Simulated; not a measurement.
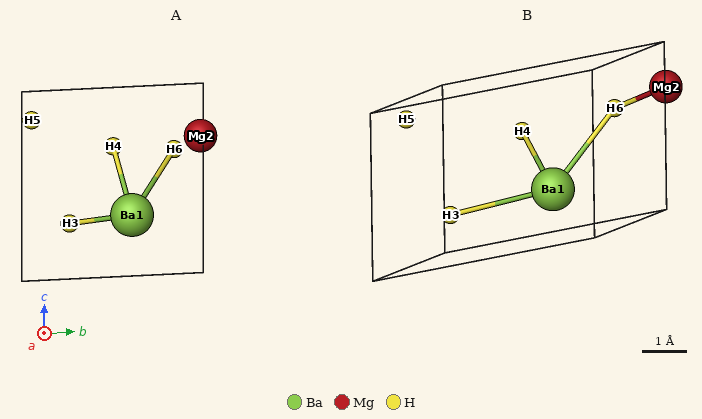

Two geometries of solid BaMgH$_{4}$ (built on the random type) (coarse preliminary run), drawn at one scale. One is the start of a relaxation, the other its converged end. Style: ball-and-stick. Shown: the cell of the calculation, along the a axis.

Theory: DFT PBEsol, scalar-relativistic, plane waves, PAW. Settings: plane-wave cutoff 420 eV; k-point mesh 4 × 4 × 4; occupations gaussian; smearing width 0.1 eV; no spin polarisation; cell and atoms relaxed; force threshold 0.04 eV/Å; at most 70 steps.

### Which of the two is the end point?

Structure B is the relaxed one. Case: random cell without symmetry. The largest move relative to the cell is that of H6, 1.36 Å roughly along [3 1 0]. Largest moves by element: H 1.36 Å, Ba 0.62 Å, Mg 0.47 Å. The drawn cell changes as follows: a 4.981 → 5.055 Å (+1.5 %), b 4.305 → 5.727 Å (+33.0 %), c 4.909 → 4.171 Å (−15.0 %), α 94.1° → 90.6°, β 117.5° → 103.9°, γ 75.9° → 44.9°; the volume changes by −11.0 %. Some distances before and after: Ba1–H5 4.914 → 2.496 Å, Ba1–Mg2 5.530 → 3.488 Å, Mg2–H3 4.247 → 2.213 Å, Mg2–H4 3.552 → 2.217 Å. New near contacts form, among them: Ba1–H4 (3.95 → 2.87 Å), Ba1–H5 (4.91 → 2.50 Å), Ba1–H6 (3.92 → 2.91 Å), Mg2–H6 (2.86 → 1.82 Å). Bond angles that change, for instance: H3–Ba1–H6 78.5° → 115.0°, H3–Ba1–H3 131.9° → 164.0°, Ba1–H3–Ba1 131.9° → 164.0°. The space group stays P1 (No. 1). The energy falls by 997 meV per atom in 23 accepted moves (25 points after the start). The largest force component goes from 4.5 to 0.028 eV/Å. Pressure: 5.38 GPa at the start and 0.13 GPa at the end. The SCF was repeated twice at an unchanged geometry on a basis and grid sized afresh for the cell, which shifted the energy by 17.8 meV per atom at most. Cost: 3.1 min on 1 thread of Arm Neoverse V2 (shared host), peak memory 0.39 GiB.
